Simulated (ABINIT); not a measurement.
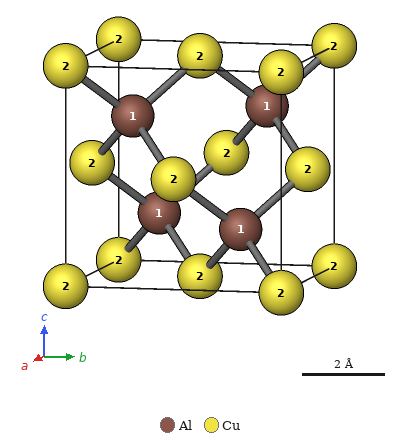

Fig. 1: The structure as given in the input (ball-and-stick view of the cell 4 times as large as that of the calculation, set on its symmetry axes, seen slightly off an axis; atoms are numbered from 1 in the order of the input). Near neighbours in the crystal (not all of them lie inside the picture): Al has 4 Cu at 2.37 Å; Cu has 4 Al at 2.37 Å.

Geometry relaxation, with input and output: AlCu (part 1 of 2)

System: AlCu (F-43m, 2 atoms in the cell).
Method: Kohn-Sham DFT of a periodic cell, PBE, JTH PAW PBE v2.0, no spin polarisation (ABINIT 10.8.3).

The structure was made by swapping elements on the sites of another compound; it need not be a known phase.

## Output
```
.Version 10.8.3 of ABINIT
 Symmetries : space group F-4 3 m (#216); Bravais cF (face-center cubic)
================================================================================
 Values of the parameters that define the memory need of the present run
     intxc =       0    ionmov =       2      iscf =      17    lmnmax =      18
     lnmax =       6     mgfft =      32  mpssoang =       3    mqgrid =    3001
     natom =       2  nloc_mem =       2    nspden =       1   nspinor =       1
    nsppol =       1      nsym =      24    n1xccc =       1    ntypat =       2
    occopt =       3   xclevel =       2
       mpw =        1390          nfft =       32768          nkpt =          47
 PAW method is used; the additional fine FFT grid is defined by:
   mgfftf=        45    nfftf =     91125
================================================================================
================================================================================

--------------------------------------------------------------------------------
------------- Echo of variables that govern the present computation ------------
--------------------------------------------------------------------------------
 -outvars: echo values of preprocessed input variables --------
            acell      1.0000000000E+00  1.0000000000E+00  1.0000000000E+00 Bohr
              amu      2.69815390E+01  6.35460000E+01
       chkdilatmx           0
          chkprim           0
      chksymtnons           0
          dilatmx      1.05000000E+00
             ecut      2.00000000E+01 Hartree
           ecutsm      5.00000000E-01 Hartree
           enunit           2
           ionmov           2
              ixc          11
         kptrlatt       10    0    0      0   10    0      0    0   10
          kptrlen      7.32269187E+01
            natom           2
            nband          15
            ngfft          32      32      32
          ngfftdg          45      45      45
             nkpt          47
            nstep         100
             nsym          24
            ntime          60
           ntypat           2
           occopt           3
          optcell           1
        pawecutdg      4.00000000E+01 Hartree
         pawxcdev           0
           prtden           0
        prtebands           0
           prteig           0
            prtwf           0
            rprim      0.0000000000E+00  5.1779250760E+00  5.1779250760E+00
                       5.1779250760E+00  0.0000000000E+00  5.1779250760E+00
                       5.1779250760E+00  5.1779250760E+00  0.0000000000E+00
          spgroup         216
           tolsym      1.00000000E-06
           tolvrs      1.00000000E-09
           tsmear      1.83747000E-03 Hartree
            typat      1  2
           useylm           1
           xangst      4.1100599222E+00  4.1100599222E+00  4.1100599222E+00
                       0.0000000000E+00  0.0000000000E+00  0.0000000000E+00
            xcart      7.7668876140E+00  7.7668876140E+00  7.7668876140E+00
                       0.0000000000E+00  0.0000000000E+00  0.0000000000E+00
             xred      7.5000000000E-01  7.5000000000E-01  7.5000000000E-01
                       0.0000000000E+00  0.0000000000E+00  0.0000000000E+00
            znucl       13.00000   29.00000

================================================================================

 chkinp: Checking input parameters for consistency.

================================================================================
== DATASET  1 ==================================================================

--- !DatasetInfo
iteration_state: {dtset: 1, }
dimensions: {natom: 2, nkpt: 47, mband: 15, nsppol: 1, nspinor: 1, nspden: 1, mpw: 1390, }
cutoff_energies: {ecut:  20.0, pawecutdg:  40.0, }
electrons: {nelect:   2.20000000E+01, charge:   0.00000000E+00, occopt:   3.00000000E+00, tsmear:   1.83747000E-03, }
meta: {optdriver: 0, ionmov: 2, optcell: 1, iscf: 17, paral_kgb: 0, }
...

 Exchange-correlation functional for the present dataset will be:
  GGA: Perdew-Burke-Ernzerhof functional - ixc=11
  J.P.Perdew, K.Burke, M.Ernzerhof, PRL 77, 3865 (1996)

 Real(R)+Recip(G) space primitive vectors, cartesian coordinates (Bohr,Bohr^-1):
 R(1)=  0.0000000  5.1779251  5.1779251  G(1)= -0.0965638  0.0965638  0.0965638
 R(2)=  5.1779251  0.0000000  5.1779251  G(2)=  0.0965638 -0.0965638  0.0965638
 R(3)=  5.1779251  5.1779251  0.0000000  G(3)=  0.0965638  0.0965638 -0.0965638
 Unit cell volume ucvol=  2.7764975E+02 bohr^3
 Angles (23,13,12)=  6.00000000E+01  6.00000000E+01  6.00000000E+01 degrees

 Coarse grid specifications (used for wave-functions):

 getcut: wavevector=  0.0000  0.0000  0.0000  ngfft=  32  32  32
         ecut(hartree)=     22.050   => boxcut(ratio)=   2.06733

 Fine grid specifications (used for densities):

 getcut: wavevector=  0.0000  0.0000  0.0000  ngfft=  45  45  45
         ecut(hartree)=     44.100   => boxcut(ratio)=   2.01001

--- Pseudopotential description ------------------------------------------------
- pspini: atom type   1  psp file is ./Al.GGA_PBE-JTH.xml
 Pseudopotential format is: paw10
 basis_size (lnmax)=  4 (lmn_size=  8), orbitals=   0   0   1   1
 Spheres core radius: rc_sph= 1.90363307
 Shapefunction is SIN type: shapef(r)=[sin(pi*r/rshp)/(pi*r/rshp)]**2
 Radius for shape functions =  1.60786206
 Compensation charge density is not taken into account in XC energy/potential

- pspini: atom type   2  psp file is ./Cu.GGA_PBE-JTH.xml
 Pseudopotential format is: paw10
 basis_size (lnmax)=  6 (lmn_size= 18), orbitals=   0   0   1   1   2   2
 Spheres core radius: rc_sph= 2.00090475
 Shapefunction is SIN type: shapef(r)=[sin(pi*r/rshp)/(pi*r/rshp)]**2
 Radius for shape functions =  1.80603571
 Compensation charge density is not taken into account in XC energy/potential

   7.38307921E+02                                ecore*ucvol(ha*bohr**3)
--------------------------------------------------------------------------------

================================================================================

=== [ionmov= 2] Broyden-Fletcher-Goldfarb-Shanno method (forces)
================================================================================

--- Iteration: ( 1/60) Internal Cycle: (1/1)
--------------------------------------------------------------------------------

---SELF-CONSISTENT-FIELD CONVERGENCE--------------------------------------------

--- !BeginCycle
iteration_state: {dtset: 1, itime: 1, icycle: 1, }
solver: {iscf: 17, nstep: 100, nline: 4, wfoptalg: 10, }
tolerances: {tolvrs: 1.00E-09, }
...

     iter   Etot(hartree)      deltaE(h)  residm     nres2
 ETOT  1  -196.68849403258    -1.967E+02 4.801E+01 2.680E+01
 ETOT  2  -200.05635374047    -3.368E+00 9.445E-02 7.234E+00
 ETOT  3  -200.03368199235     2.267E-02 5.373E-02 1.725E+00
 ETOT  4  -200.04053068866    -6.849E-03 1.128E-02 2.875E+00
 ETOT  5  -200.02246174666     1.807E-02 5.077E-03 5.584E-02
 ETOT  6  -200.02267663492    -2.149E-04 1.442E-03 5.466E-02
 ETOT  7  -200.02264516397     3.147E-05 2.034E-03 1.647E-02
 ETOT  8  -200.02255458865     9.058E-05 5.994E-04 1.796E-03
 ETOT  9  -200.02255706292    -2.474E-06 2.643E-04 3.206E-04
 ETOT 10  -200.02255588819     1.175E-06 2.562E-04 5.623E-05
 ETOT 11  -200.02255585269     3.549E-08 1.129E-04 2.965E-07
 ETOT 12  -200.02255585280    -1.070E-10 1.051E-04 2.270E-08
 ETOT 13  -200.02255585289    -8.501E-11 4.523E-05 4.158E-09
 ETOT 14  -200.02255585288     3.865E-12 4.151E-05 1.872E-10

 At SCF step   14       nres2   =  1.87E-10 < tolvrs=  1.00E-09 =>converged.

 Cartesian components of stress tensor (hartree/bohr^3)
  sigma(1 1)= -7.28518384E-05  sigma(3 2)=  0.00000000E+00
  sigma(2 2)= -7.28518384E-05  sigma(3 1)=  0.00000000E+00
  sigma(3 3)= -7.28518384E-05  sigma(2 1)=  0.00000000E+00

--- !ResultsGS
iteration_state: {dtset: 1, itime: 1, icycle: 1, }
comment   : Summary of ground state results
lattice_vectors:
- [  0.0000000,   5.1779251,   5.1779251, ]
- [  5.1779251,   0.0000000,   5.1779251, ]
- [  5.1779251,   5.1779251,   0.0000000, ]
lattice_lengths: [   7.32269,    7.32269,    7.32269, ]
lattice_angles: [ 60.000,  60.000,  60.000, ] # degrees, (23, 13, 12)
lattice_volume:   2.7764975E+02
convergence: {deltae:  3.865E-12, res2:  1.872E-10, residm:  4.151E-05, diffor: null, }
etotal    :  -2.00022556E+02
entropy   :   0.00000000E+00
fermie    :   1.55815576E-01
cartesian_stress_tensor: # hartree/bohr^3
- [ -7.28518384E-05,   0.00000000E+00,   0.00000000E+00, ]
- [  0.00000000E+00,  -7.28518384E-05,   0.00000000E+00, ]
- [  0.00000000E+00,   0.00000000E+00,  -7.28518384E-05, ]
pressure_GPa:   2.1434E+00
xred      :
- [  7.5000E-01,   7.5000E-01,   7.5000E-01, Al]
- [  0.0000E+00,   0.0000E+00,   0.0000E+00, Cu]
cartesian_forces: # hartree/bohr
- [ -2.60011992E-29,  -2.60011992E-29,   7.80035975E-29, ]
- [  2.60011992E-29,   2.60011992E-29,  -7.80035975E-29, ]
force_length_stats: {min:   8.62362217E-29, max:   8.62362217E-29, mean:   8.62362217E-29, }
...

 Integrated electronic density in atomic spheres:
 ------------------------------------------------
 Atom  Sphere_radius  Integrated_density
    1        1.90363          0.76404555
    2        2.00090         17.41358122

---OUTPUT-----------------------------------------------------------------------

 Cartesian coordinates (xcart) [bohr]
  7.76688761400000E+00  7.76688761400000E+00  7.76688761400000E+00
  0.00000000000000E+00  0.00000000000000E+00  0.00000000000000E+00
 Reduced coordinates (xred)
  7.50000000000000E-01  7.50000000000000E-01  7.50000000000000E-01
  0.00000000000000E+00  0.00000000000000E+00  0.00000000000000E+00
 Cartesian forces (fcart) [Ha/bohr]; max,rms= 7.80036E-29 4.97885E-29 (free atoms)
 -2.60011991640721E-29 -2.60011991640721E-29  7.80035974922164E-29
  2.60011991640721E-29  2.60011991640721E-29 -7.80035974922164E-29
 Gradient of E wrt nuclear positions in reduced coordinates (gred)
 -2.69264522315439E-28 -2.69264522315439E-28  2.69264522315439E-28
  2.69264522315439E-28  2.69264522315439E-28 -2.69264522315439E-28
 Scale of Primitive Cell (acell) [bohr]
  1.00000000000000E+00  1.00000000000000E+00  1.00000000000000E+00
 Real space primitive translations (rprimd) [bohr]
  0.00000000000000E+00  5.17792507600000E+00  5.17792507600000E+00
  5.17792507600000E+00  0.00000000000000E+00  5.17792507600000E+00
  5.17792507600000E+00  5.17792507600000E+00  0.00000000000000E+00
 Unitary Cell Volume (ucvol) [Bohr^3]=  2.77649746646731E+02
 Angles (23,13,12)= [degrees]
  6.00000000000000E+01  6.00000000000000E+01  6.00000000000000E+01
 Lengths [Bohr]
  7.32269186743094E+00  7.32269186743094E+00  7.32269186743094E+00
 Stress tensor in cartesian coordinates (strten) [Ha/bohr^3]
 -7.28518384001640E-05  0.00000000000000E+00  0.00000000000000E+00
  0.00000000000000E+00 -7.28518384001658E-05  0.00000000000000E+00
  0.00000000000000E+00  0.00000000000000E+00 -7.28518384001675E-05
 Total energy (etotal) [Ha]= -2.00022555852882E+02

--- Iteration: ( 2/60) Internal Cycle: (1/1)
--------------------------------------------------------------------------------

---SELF-CONSISTENT-FIELD CONVERGENCE--------------------------------------------

--- !BeginCycle
iteration_state: {dtset: 1, itime: 2, icycle: 1, }
solver: {iscf: 17, nstep: 100, nline: 4, wfoptalg: 10, }
tolerances: {tolvrs: 1.00E-09, }
...

     iter   Etot(hartree)      deltaE(h)  residm     nres2
 ETOT  1  -200.02880937164    -2.000E+02 3.832E-04 3.289E+00
 ETOT  2  -200.05482463049    -2.602E-02 2.157E-04 1.323E+01
 ETOT  3  -200.02226501402     3.256E-02 1.602E-02 1.035E-01
 ETOT  4  -200.02269129532    -4.263E-04 1.022E-04 8.906E-03
 ETOT  5  -200.02268236375     8.932E-06 4.004E-05 1.988E-03
 ETOT  6  -200.02268068708     1.677E-06 3.814E-06 2.040E-03
 ETOT  7  -200.02267628280     4.404E-06 1.124E-05 1.354E-05
 ETOT  8  -200.02267654186    -2.591E-07 4.937E-06 2.350E-05
 ETOT  9  -200.02267651229     2.957E-08 1.022E-05 4.749E-06
 ETOT 10  -200.02267649544     1.685E-08 3.634E-06 1.756E-06
 ETOT 11  -200.02267649219     3.250E-09 9.535E-06 1.204E-07
 ETOT 12  -200.02267649202     1.678E-10 3.432E-06 2.850E-09
 ETOT 13  -200.02267649203    -3.638E-12 8.797E-06 3.225E-10

 At SCF step   13       nres2   =  3.23E-10 < tolvrs=  1.00E-09 =>converged.

 Cartesian components of stress tensor (hartree/bohr^3)
  sigma(1 1)= -5.94729850E-05  sigma(3 2)=  0.00000000E+00
  sigma(2 2)= -5.94729850E-05  sigma(3 1)=  0.00000000E+00
  sigma(3 3)= -5.94729850E-05  sigma(2 1)=  0.00000000E+00

--- !ResultsGS
iteration_state: {dtset: 1, itime: 2, icycle: 1, }
comment   : Summary of ground state results
lattice_vectors:
- [  0.0000000,   5.1892417,   5.1892417, ]
- [  5.1892417,   0.0000000,   5.1892417, ]
- [  5.1892417,   5.1892417,   0.0000000, ]
lattice_lengths: [   7.33870,    7.33870,    7.33870, ]
lattice_angles: [ 60.000,  60.000,  60.000, ] # degrees, (23, 13, 12)
lattice_volume:   2.7947418E+02
convergence: {deltae: -3.638E-12, res2:  3.225E-10, residm:  8.797E-06, diffor: null, }
etotal    :  -2.00022676E+02
entropy   :   0.00000000E+00
fermie    :   1.53847645E-01
cartesian_stress_tensor: # hartree/bohr^3
- [ -5.94729850E-05,   0.00000000E+00,   0.00000000E+00, ]
- [  0.00000000E+00,  -5.94729850E-05,   0.00000000E+00, ]
- [  0.00000000E+00,   0.00000000E+00,  -5.94729850E-05, ]
pressure_GPa:   1.7498E+00
xred      :
- [  7.5000E-01,   7.5000E-01,   7.5000E-01, Al]
- [ -7.5323E-30,  -7.5323E-30,   1.2554E-29, Cu]
cartesian_forces: # hartree/bohr
- [  2.27014340E-29,   2.59444960E-29,  -7.45904261E-29, ]
- [ -2.27014340E-29,  -2.59444960E-29,   7.45904261E-29, ]
force_length_stats: {min:   8.21717935E-29, max:   8.21717935E-29, mean:   8.21717935E-29, }
...

 Integrated electronic density in atomic spheres:
 ------------------------------------------------
 Atom  Sphere_radius  Integrated_density
    1        1.90363          0.74789453
    2        2.00090         17.40009536

---OUTPUT-----------------------------------------------------------------------

 Cartesian coordinates (xcart) [bohr]
  7.78386257523982E+00  7.78386257523982E+00  7.78386257523982E+00
  2.60580262188635E-29  2.60580262188635E-29 -7.81740786565904E-29
 Reduced coordinates (xred)
  7.50000000000000E-01  7.50000000000000E-01  7.50000000000000E-01
 -7.53232195785990E-30 -7.53232195785990E-30  1.25538699297665E-29
 Cartesian forces (fcart) [Ha/bohr]; max,rms= 7.45904E-29 4.74419E-29 (free atoms)
  2.27014340324556E-29  2.59444960370921E-29 -7.45904261066398E-29
 -2.27014340324556E-29 -2.59444960370921E-29  7.45904261066398E-29
 Gradient of E wrt nuclear positions in reduced coordinates (gred)
  2.52435489670724E-28  2.69264522315439E-28 -2.52435489670724E-28
 -2.52435489670724E-28 -2.69264522315439E-28  2.52435489670724E-28
 Scale of Primitive Cell (acell) [bohr]
  1.00218555515200E+00  1.00218555515200E+00  1.00218555515200E+00
 Real space primitive translations (rprimd) [bohr]
  0.00000000000000E+00  5.18924171682655E+00  5.18924171682655E+00
  5.18924171682655E+00  0.00000000000000E+00  5.18924171682655E+00
  5.18924171682655E+00  5.18924171682655E+00  0.00000000000000E+00
 Unitary Cell Volume (ucvol) [Bohr^3]=  2.79474184756091E+02
 Angles (23,13,12)= [degrees]
  6.00000000000000E+01  6.00000000000000E+01  6.00000000000000E+01
 Lengths [Bohr]
  7.33869601436835E+00  7.33869601436835E+00  7.33869601436835E+00
 Stress tensor in cartesian coordinates (strten) [Ha/bohr^3]
 -5.94729849642001E-05  0.00000000000000E+00  0.00000000000000E+00
  0.00000000000000E+00 -5.94729849642001E-05  0.00000000000000E+00
  0.00000000000000E+00  0.00000000000000E+00 -5.94729849642036E-05
 Total energy (etotal) [Ha]= -2.00022676492027E+02

 Difference of energy with previous step (new-old):
           Absolute (Ha)=-1.20639E-04
           Relative     =-6.03128E-07

--- Iteration: ( 3/60) Internal Cycle: (1/1)
--------------------------------------------------------------------------------

---SELF-CONSISTENT-FIELD CONVERGENCE--------------------------------------------

--- !BeginCycle
iteration_state: {dtset: 1, itime: 3, icycle: 1, }
solver: {iscf: 17, nstep: 100, nline: 4, wfoptalg: 10, }
tolerances: {tolvrs: 1.00E-09, }
...
```

Run time: the PBE cell relaxation behind this (2 atoms in its input) took 2.5 min of wall time on one thread of Arm Neoverse V1. Command: `abinit run.abi > log 2>&1`. The host was shared with other jobs, which can slow a run.
